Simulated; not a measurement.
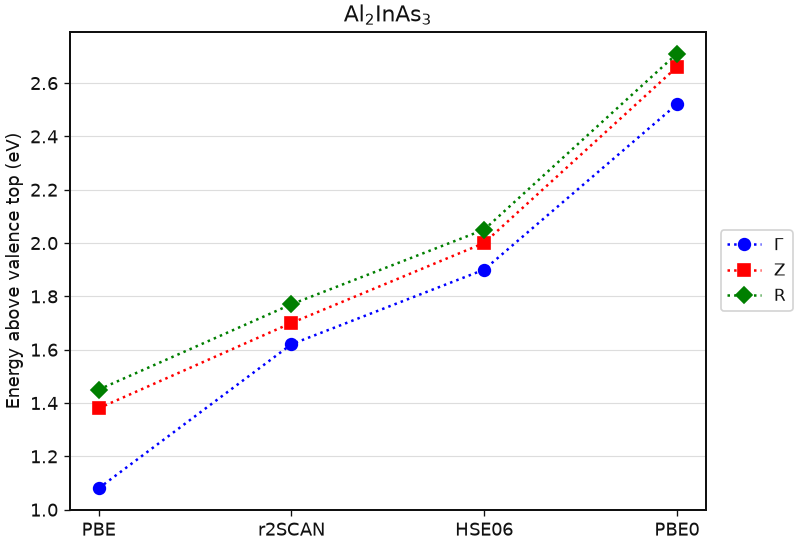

Lowest conduction level at each named k point, counted from the valence-band top at Γ, by several methods on one cell of Al2InAs3 (ordered alloy on zincblende lattice), space group Imm2, 6 atoms in the primitive cell, relaxed with r2SCAN; a = 7.12 Å, b = 7.12 Å, c = 7.12 Å, α = 146.47°, β = 60.04°, γ = 131.74°. All runs are without spin-orbit coupling and carry no moments. In reduced coordinates of the cell that was run, Z is (−0.5, 0.5, −0.5) and R is (0, 0, −0.5).

### Does HSE06 shift these levels rigidly from PBE?

The shifts are +0.82 eV at Γ, +0.62 eV at Z and +0.60 eV at R, and at points that aren't plotted +0.75 eV (T), +0.75 eV (S), +0.78 eV (W), +0.64 eV (X) and +0.75 eV (Y): over the named points that both runs hold, a spread of 0.22 eV on a mean of 0.71 eV, so one shift describes them only roughly.

### How do the methods rank at Γ?

From low to high: PBE 1.08, r2SCAN 1.62, HSE06 1.90, PBE0 2.52 eV.

```csv
method,program,Γ (eV),Z (eV),R (eV)
PBE,unnamed code,1.08,1.38,1.45
r2SCAN,unnamed code,1.62,1.70,1.77
HSE06,unnamed code,1.90,2.00,2.05
PBE0,unnamed code,2.52,2.66,2.71
```

Settings. PBE: built-in PAW set, 8×8×8 k mesh, 420 eV cutoff, Fermi-Dirac smearing of 0.02 eV. r2SCAN: built-in PAW set, 8×8×8 k mesh, 500 eV cutoff, fixed occupations. HSE06: built-in PAW set, 4×4×4 k mesh, 420 eV cutoff, fixed occupations. PBE0: built-in PAW set, 4×4×4 k mesh, 420 eV cutoff, fixed occupations.

Spin-orbit coupling is left out, which matters for In and As. The cell was built by a generator and needn't be a form met in nature. r2SCAN, HSE06 and PBE0: the PAW data sets were made with another functional. LDA, GGA and most meta-GGA functionals understate gaps. HSE06 and PBE0: the k mesh is coarse, so the values aren't converged, least of all with exact exchange. In reduced coordinates of the cell that was run, T is (0, −0.5, 0), S is (−0.5, 0, 0), W is (−0.25, −0.25, −0.25), X is (0.278, −0.278, −0.278) and Y is (−0.306, −0.306, 0.306).

Wall time of the runs with 6 atoms in the input: PBE band structure, 22 s; r2SCAN single point, 35 s; HSE06 single point, 2.5 min; PBE0 single point, 2.7 min. They ran on 4 threads of Arm Neoverse V2. Launch command: `dft run input.yaml --threads 4 --pin off --max-ram 6451MiB --backend cpu --events-out ev --progress --plain --runs-dir out`. The times give a sense of scale, and aren't a controlled comparison. The hosts were shared, and the program was a development build.
